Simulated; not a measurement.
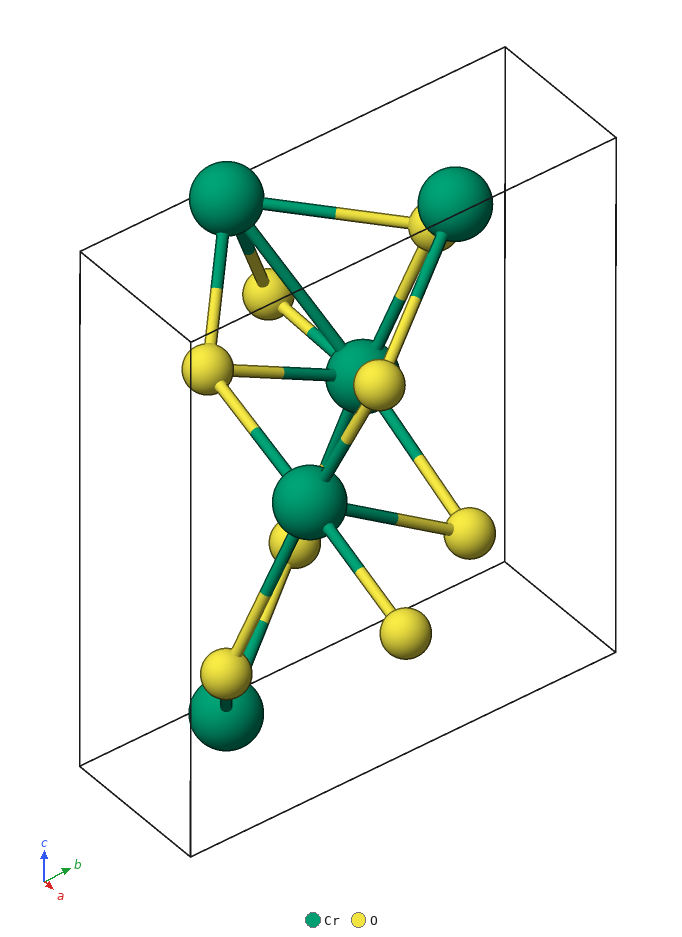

The crystal in a ball-and-stick representation, seen slightly off an axis. The cell (the run's own, in a reduced setting) is drawn as a box.

```xyz
10
Lattice="-4.7772 0.0198 0.0242 -2.3715 -4.5116 -0.0962 -0.0107 -2.9000 4.4359" Properties=species:S:1:pos:R:3 pbc="T T T"
Cr   -2.2711   -1.3214    0.2633
Cr   -2.3447   -4.3613    2.3550
Cr   -4.6178   -5.8990    3.9822
Cr   -4.7336   -2.9843    2.3372
O    -5.7330   -4.1384    3.2337
O    -3.0304   -3.0322    3.5780
O    -3.0262   -5.7457    3.4263
O    -1.4563   -2.9357    1.0633
O    -3.9692   -4.2274    0.8563
O    -3.9977   -1.3839    1.1404
```

Calculation details: DFT, PAW plane waves, r2SCAN; plane-wave cutoff 500 eV, k-points about 0.37 Å⁻¹ apart, Fermi-Dirac smearing of 0.1 eV, collinear spins.

Q: Which sites are magnetic, and in what arrangement?

A: In the lowest state found: antiferromagnetic (within this cell). Site moments: 2 Cr +2.1 to +2.2 μB and 2 Cr −1.9 to −2.1 μB. The net spin moment of the whole cell is 0.0 μB, including what lies between the atoms and on sites without an arrow.

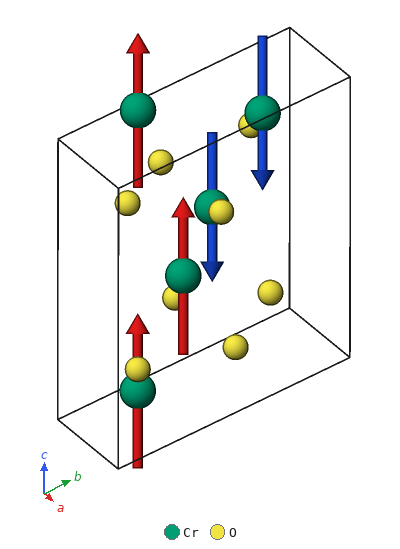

Arrows are the site magnetic moments above 0.25 μB (those induced on non-metal atoms are left out); longer means larger, and red and blue are up and down (without spin-orbit coupling the axis itself is arbitrary).

This is a known structure type with the cell strained and the atoms shaken on purpose, not relaxed. The program was used for an electronic-structure calculation on it.

At this level of theory the cell isn't at rest (compressed, at 15 GPa and force components up to 8.9 eV/Å), so its distances can differ from those at equilibrium, the more so the softer the solid, and its magnetic state may change on relaxation.

The run behind this (10 atoms in its input) needed 83 s of wall time on 2 threads (processor not recorded). The program was a development build.
